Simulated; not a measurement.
**Band-structure calculation, with input and output: KBr (part 2 of 2)**

The same run, continued: KBr (2 atoms in the cell); DFT, HSE06, plane waves, PAW, no spin polarisation; cutoff 420 eV, 4×4×4 k-mesh, fixed occupations. The structure was built on a prototype by a generator. The geometry comes from this level: r2SCAN (a point of a series of strains). It belongs to a series of runs on one base structure; here: shear_111 strain +2.3%.

Geometry of the input (Å; fractional positions):
```
0.0575  3.7458  3.7458
3.7458  0.0575  3.7458
3.7458  3.7458  0.0575
K  0.0016  0.0016  0.0016
Br 0.2484  0.2484  0.2484
```

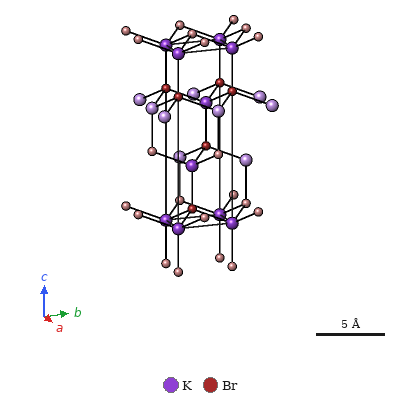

Fig. 1: The structure as given in the input (ball-and-stick view of the cell 3 times as large as that of the calculation, set on its symmetry axes, seen slightly off an axis; neighbours outside the cell are drawn fainter).

**Output, continued**
```
--- Per-component energies (eV) ---
  E_band       = -192.443054
  E_kinetic    = 387.707996
  E_local      = -1052.964719  (includes V_loc(G=0)·N_el)
  E_nonlocal   = 82.477436
  E_hartree    = 362.656284
  E_xc         = -316.713481
  E_vxc        = -214.382104  (∫ρ·V_xc dr)
  E_exx        = -37.341252  (= α·E_x^exact, valence–valence)
  E_paw        = -3077.315862  (= ΣΔE_a)
  E_vpaw       = -45.911227  (= ΣTr[D̂ρ^β])
  E_aug_tail   = -0.000003  (compensation charges beyond the density's cutoff)
  E_ewald      = -675.208069
  E_core_change = -0.504345  (= ΣΔE_core)
  E_smearing   = -0.000000  (= −TS)
  E_closure    = -0.000000  (closes the sum)
  Σ components = -4327.206016   (vs F -4327.206016, Δ=0.00e0)
--- Forces (eV/Å), atoms counted from 1 ---
  atom   1  K      0.00099254     0.00099254     0.00099254
  atom   2  Br    -0.00098354    -0.00098354    -0.00098354
  max |Σ_I F_I| component: 9.00e-6 eV/Å
--- Stress (GPa, compression-positive) ---
       -0.083887      -0.045754      -0.045754
       -0.045754      -0.083887      -0.045754
       -0.045754      -0.045754      -0.083887
  P = ⅓ Tr σ = -0.0839 GPa (-0.839 kbar)
--- Band table (eV; the first three rows and the last of 13) ---
  k-point 0: bands = ["-32.0748", "-14.9187", "-14.2176", "-14.2176", "-14.2146", "-2.1006", "-2.0675", "-2.0675", "3.2778", "7.9537", "7.9537", "8.7981"]
  k-point 1: bands = ["-32.0742", "-15.0198", "-14.2211", "-14.2185", "-14.1024", "-2.2832", "-2.0891", "-2.0673", "4.1585", "7.4402", "7.5544", "7.6950"]
  k-point 2: bands = ["-32.0735", "-15.0993", "-14.2245", "-14.2217", "-14.0099", "-2.4522", "-2.0822", "-2.0678", "5.5592", "6.0147", "7.2884", "7.4951"]
  k-point 12: bands = ["-32.0736", "-15.1095", "-14.2236", "-14.2236", "-13.9948", "-2.4666", "-2.0527", "-2.0527", "5.5314", "5.9427", "7.4293", "7.4293"]
```

**File bands.tsv**
```
# k_distance	band_0	band_1	band_2	band_3	band_4	band_5	band_6	band_7	band_8	band_9	band_10	band_11
# fermi_ev = -2.052687
# lock_threshold_ev = 1e-6
# [0, 0, 0] at k_distance = 0.000000
# [-0.5, -0.5, 0] at k_distance = 0.845331
# [-0.375, -0.375, 0.25] at k_distance = 1.141905
# [-0.375, 0, 0.375] at k_distance = 1.660881
# [0, 0, 0.5] at k_distance = 2.179856
# [-0.5, -0.25, 0.25] at k_distance = 2.773005
# [-0.225, 0, 0.225] at k_distance = 3.240498
# levels_relative_to = fermi_ev
# free_energy_ev = -4327.206016
# largest_residual_norms_ev = 9.237e-5 2.290e-4 4.212e-4 4.257e-4 4.144e-4 1.103e-3 1.068e-3 8.062e-4 2.944e-3 1.747e-3 9.131e-4 2.282e-3
0.000000	-30.022161	-12.866018	-12.164900	-12.164900	-12.161898	-0.047926	-0.014786	-0.014786	5.330441	10.006339	10.006339	10.850822
0.845331	-30.020363	-13.093536	-12.180177	-12.179092	-11.885972	-0.442296	-0.051919	-0.027434	7.136320	8.320528	10.083555	10.800063
1.141905	-30.020420	-13.090002	-12.184563	-12.177361	-11.887010	-0.341807	-0.162091	-0.018565	7.395466	8.306480	9.678265	10.068894
1.660881	-30.020378	-13.087559	-12.186214	-12.175945	-11.890177	-0.338954	-0.151307	-0.040236	7.418004	8.318984	9.716784	9.989940
2.179856	-30.020773	-13.046617	-12.171852	-12.169014	-11.957176	-0.399490	-0.029535	-0.015105	7.611844	8.067364	9.341064	9.547772
2.773005	-30.020359	-13.092028	-12.185205	-12.179571	-11.882276	-0.275389	-0.215987	-0.046106	7.422106	8.341961	9.893388	9.990739
3.240498	-30.020926	-13.028540	-12.179238	-12.168326	-11.969926	-0.286178	-0.106917	-0.023542	6.990537	8.851676	9.260286	9.487059
```

**File rho_z.tsv**
```
# z_ang	rho[e/angstrom^3]
# format = dft-planar-average/11
# lattice	0.057537469	3.745836760	3.745836760
# lattice	3.745836760	0.057537469	3.745836760
# lattice	3.745836760	3.745836760	0.057537469
# sites	2
# site	19	0.012032401	0.012032401	0.012032401
# site	35	1.875270347	1.875270347	1.875270347
0.000000	3.430234e-1
0.147159	3.548948e-1
0.294318	3.557619e-1
0.441477	3.443346e-1
0.588636	3.212603e-1
0.735795	2.905700e-1
0.882954	2.584159e-1
1.030113	2.304607e-1
1.177272	2.097209e-1
1.324431	1.960996e-1
1.471590	1.875631e-1
1.618749	1.812555e-1
1.765909	1.736092e-1
1.913068	1.610112e-1
2.060227	1.418554e-1
2.207386	1.178879e-1
2.354545	9.301193e-2
2.501704	7.074227e-2
2.648863	5.272500e-2
2.796022	3.898149e-2
2.943181	2.882606e-2
3.090340	2.151594e-2
3.237499	1.647339e-2
3.384658	1.332334e-2
3.531817	1.192195e-2
3.678976	1.242962e-2
3.826135	1.544378e-2
3.973294	2.218837e-2
4.120453	3.475077e-2
4.267612	5.598195e-2
4.414771	8.851289e-2
4.561930	1.328858e-1
4.709089	1.856512e-1
4.856248	2.393728e-1
5.003408	2.858644e-1
5.150567	3.204555e-1
```

**File v_z.tsv**
```
# z_ang	v_es[eV]	v_tot[eV]
# format = dft-planar-average/11
# xc	hse06
# density_cutoff_ev	1680
# datasets	K=:simpson_from_first_knot:soft:fock:shift=0	Br=:simpson_from_first_knot:soft:fock:shift=0
# lattice	0.057537469	3.745836760	3.745836760
# lattice	3.745836760	0.057537469	3.745836760
# lattice	3.745836760	3.745836760	0.057537469
# sites	2
# site	19	0.012032401	0.012032401	0.012032401
# site	35	1.875270347	1.875270347	1.875270347
0.000000	-8.777953e-1	-7.368814e0
0.147159	-1.032204e0	-7.750013e0
0.294318	-1.232367e0	-8.096346e0
0.441477	-1.580732e0	-8.529229e0
0.588636	-2.015093e0	-8.995167e0
0.735795	-2.392987e0	-9.390425e0
0.882954	-2.624232e0	-9.642721e0
1.030113	-2.704546e0	-9.703435e0
1.177272	-2.652006e0	-9.584297e0
1.324431	-2.441868e0	-9.232273e0
1.471590	-2.016277e0	-8.578324e0
1.618749	-1.343894e0	-7.601604e0
1.765909	-4.251871e-1	-6.319538e0
1.913068	7.040063e-1	-4.836602e0
2.060227	1.937344e0	-3.272316e0
2.207386	3.086182e0	-1.819592e0
2.354545	3.950435e0	-6.628637e-1
2.501704	4.454699e0	1.523716e-1
2.648863	4.704154e0	6.838923e-1
2.796022	4.833654e0	1.093557e0
2.943181	4.874714e0	1.407251e0
3.090340	4.840968e0	1.615633e0
3.237499	4.752226e0	1.773712e0
3.384658	4.620978e0	1.788275e0
3.531817	4.455547e0	1.737147e0
3.678976	4.259327e0	1.683988e0
3.826135	4.030932e0	1.348137e0
3.973294	3.762336e0	7.537680e-1
4.120453	3.425387e0	6.943872e-2
4.267612	2.965570e0	-7.987527e-1
4.414771	2.361339e0	-1.830433e0
4.561930	1.657550e0	-2.960039e0
4.709089	9.410941e-1	-4.115277e0
4.856248	2.943465e-1	-5.174239e0
5.003408	-2.315373e-1	-6.096155e0
5.150567	-6.232096e-1	-6.832562e0
```

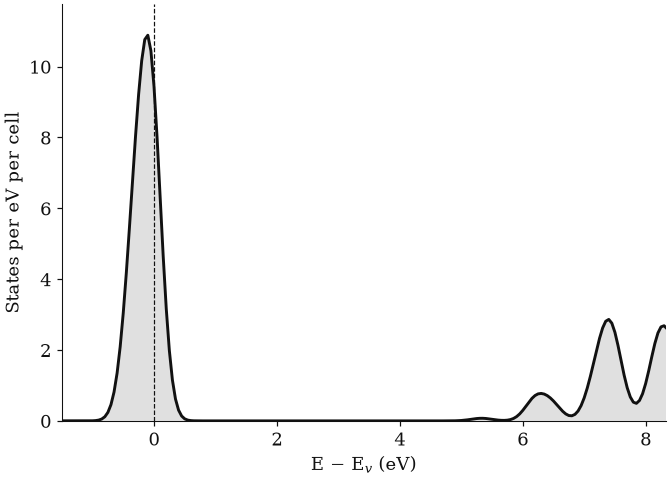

Fig. 2: Density of states (the curve is built from the levels of the k mesh with Gaussians 0.4 eV wide, which also blur the band edges), with energies from the valence-band top. There is a gap of 5.33 eV on the k-point mesh. Small ripples come from the finite k-point mesh.

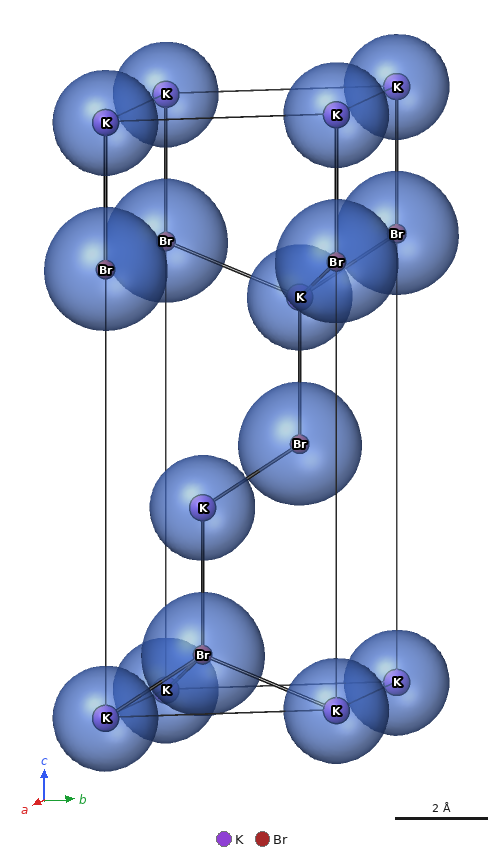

Fig. 3: Isosurface of the valence charge density (pseudo) at 0.2 e/Å³ (blue), seen slightly off an axis. Sticks mark near contacts. The outline is the cell set on symmetry axes. At this value the density breaks into separate islands; it holds about 80 % of the electrons treated as valence (semicore included). It is pinched off along the K–Br (3.22 Å) contacts. On the grid the lowest density along these lines, outside the cores, is 0.09 e/Å³ (K–Br, 3.22 Å). The plotted fields are those of the smooth pseudo-waves, so they aren't physical inside the PAW spheres.

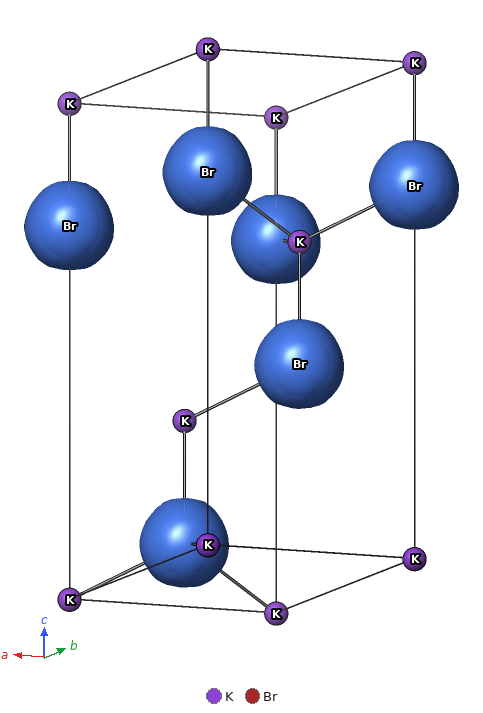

Fig. 4: Isosurface of the electron localisation function at 0.85 (blue), seen at an oblique angle. Core shells and regions of very low density are left out. Sticks mark near contacts. The outline is the cell set on symmetry axes.

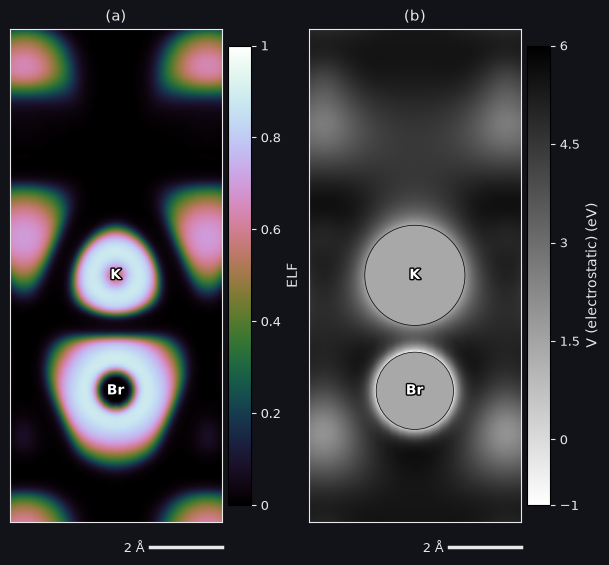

Fig. 5: (a) electron localisation function; (b) electrostatic potential energy of an electron on the (100) plane of the conventional cell. Grey discs, where drawn, cover atomic cores. The section cuts through K and Br sites. The strong features right at K lie inside the PAW spheres (semicore, d or f shells) and say nothing about bonding. Outside the cores the potential energy rises away from the atoms and is highest about 1.9 Å from the nearest atoms; outside the discs it spans about 6 eV, and its zero is arbitrary.

**Summary**

```csv
quantity,value
outcome,converged
space group (tolerance 0.01 Å),R3m (160)
electrons treated,16
free energy,−4327.2060 eV
Fermi energy,−2.053 eV
gap on the k-point mesh,5.33 eV
pressure,−0.08 GPa
largest force (length of the vector),0.002 eV/Å
wall time,28 s (CPU time 95 s)
peak memory,1.3 GiB
```

Warnings of the run: the exchange loop's threshold is looser than advised for the stress; the SCF threshold is looser than advised for the printed stress; the exchange-correlation potential is rough where the density is thin.
